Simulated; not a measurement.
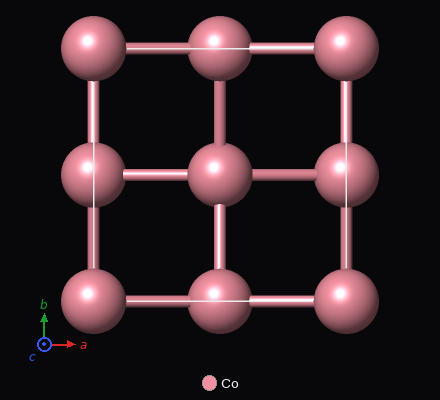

The structure, seen along [001]; the drawing may span several cells.

Structure (in its standard cell), the input geometry of an electronic-structure calculation (not necessarily at equilibrium); the starting structure was generated, so it need not be a known form of this composition:

```
CELL_PARAMETERS angstrom
4.24044 0.00000 0.00000
0.00000 4.24044 0.00000
0.00000 0.00000 2.42555
ATOMIC_POSITIONS crystal
Co 0.50000 0.50000 0.50000
Co 0.50000 0.00000 0.75000
Co 0.00000 0.00000 0.00000
Co 0.00000 0.50000 0.25000
```

Question: What does the kinematic electron diffraction pattern along [001] look like at 100 kV (B = 0.8 Å²)?

Answer: The spots form a square net with both shortest vectors at d = 2.12 Å, 90.0° apart. They are 2 0 0 and 0 2 0. The pattern has symmetry 4mm. The lattice centring (I) removes all reflections that break h + k + l = 2n; a glide plane extinguishes reflections such as 1 -1 0, 1 1 0, 1 -3 0.

Strongest reflections with d > 0.80 Å, one of each family (|F|² from tabulated Gaussian fits of the electron scattering factors, times a small damping for the curvature of the Ewald sphere):

```tsv
hkl	d (Å)	I (strongest = 100)
2 0 0	2.120	100
2 2 0	1.499	48
4 0 0	1.060	18
4 2 0	0.948	13
```

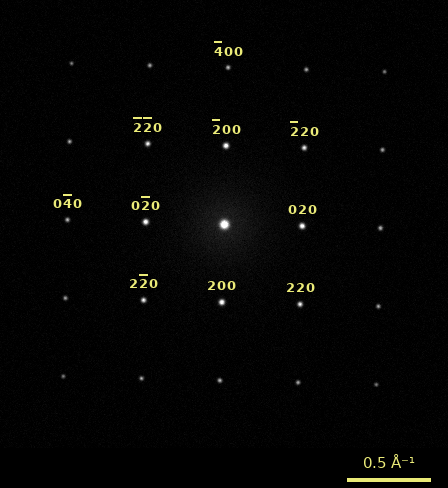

Calculated pattern, seen from the source side with [001] pointing towards the source.

Time and hardware: the run behind this (2 atoms in its input) took 3.8 min (wall time) on one thread of Intel Xeon Platinum 8259CL (Skylake/Cascade Lake). The command was `dft run input.yaml --threads 1 --pin off --max-ram 3584MiB --backend cpu --events-out ev --progress --plain --runs-dir out`. The host was shared, so the time is rough. The program was a development build.
